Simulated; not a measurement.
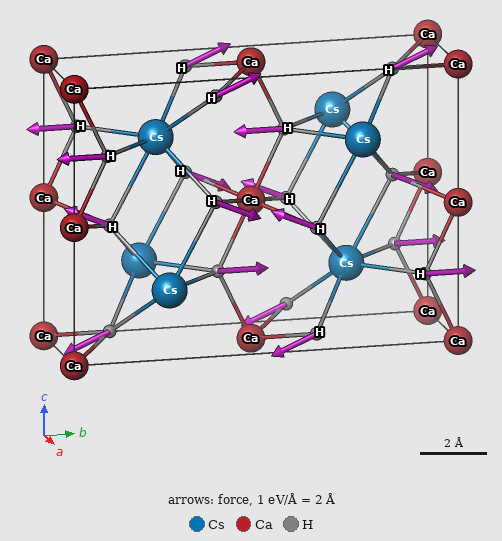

Starting geometry of solid CsCaH₃ (built on the NaFeF3-63 type type) with the computed forces as purple arrows. Style: ball-and-stick. Shown: the conventional cell (2 times the calculation's cell), slightly off an axis. Lengths and directions refer to the drawn axes.

Method: DFT, PBEsol, plane waves, PAW.

Input
```yaml
crystal:
  lattice:
    - [1.85978473, -6.06532211, 0.0]
    - [1.85978473, 6.06532211, 0.0]
    - [0.0, 0.0, 8.74870556]
  atoms:
    - { symbol: Cs, position: [0.24833173, 0.75166827, 0.75] }
    - { symbol: Cs, position: [0.75166827, 0.24833173, 0.25] }
    - { symbol: Ca, position: [0.0, 0.0, 0.0] }
    - { symbol: Ca, position: [0.0, 0.0, 0.5] }
    - { symbol: H, position: [0.91420705, 0.08579295, 0.75] }
    - { symbol: H, position: [0.08579295, 0.91420705, 0.25] }
    - { symbol: H, position: [0.36843838, 0.63156162, 0.05809459] }
    - { symbol: H, position: [0.63156162, 0.36843838, 0.94190541] }
    - { symbol: H, position: [0.36843838, 0.63156162, 0.44190541] }
    - { symbol: H, position: [0.63156162, 0.36843838, 0.55809459] }
kpoints:
  mp_grid: { grid: [6, 6, 4] }
hamiltonian:
  xc: pbesol
scf:
  occupations: { method: fermi_dirac, width: 0.03 }
relax:
  f_tol: 0.01
  cell: {}
  max_steps: 120
output:
  write_density: true
  write_potential: true
  elf: true
  volumetric_format: npy
```

Run as
```bash
dft run input.yaml --threads 4 --pin off --max-ram 4608MiB --backend cpu --events-out ev --progress --plain --runs-dir out
```

**What follows when this structure is relaxed?**

It isn't relaxed: the largest force vector, on H atoms, is 0.81 eV/Å. The atoms end up moving mostly along the starting forces (cosine between the two patterns 0.96). Over 5 accepted moves (6 points after the start) the energy falls by 78.2 meV per atom. Largest force component: 0.81 eV/Å at the start, 0.0012 eV/Å at the end. Pressure: −0.71 GPa at the start and 0.01 GPa at the end. At 1 point the geometry stayed and the basis and grid were re-selected for the new cell (energy shift of 0.1 meV per atom at most each time). The largest moves relative to the cell, 0.42 Å, are those of H5 and H6. H6 goes along +b. By element the largest moves are H 0.42 Å, Cs 0.07 Å. Ca stays in place. The drawn cell changes as follows: a 3.720 → 3.613 Å (−2.9 %), b 12.131 → 12.591 Å (+3.8 %), c 8.749 → 8.671 Å (−0.9 %); the volume changes by −0.1 %. Among the contacts that change: Cs1–H5 2.740 → 3.038 Å, Cs1–H10 2.878 → 3.120 Å, Ca3–H7 2.503 → 2.327 Å, Ca3–H5 2.422 → 2.266 Å. Among the angles between lasting bonds that change: Ca3–H5–Ca4 129.1° → 146.2°, Cs1–H5–Cs1 85.5° → 73.0°, Cs1–H8–Cs1 80.5° → 70.8°. The space group stays Cmcm (No. 63).

Run time: the PBEsol relaxation behind this (10 atoms in its input) took 19 s of wall time on 4 threads of Intel Xeon Platinum 8375C (Ice Lake), with a peak memory of 0.74 GiB. The host was shared, and the program was a development build.
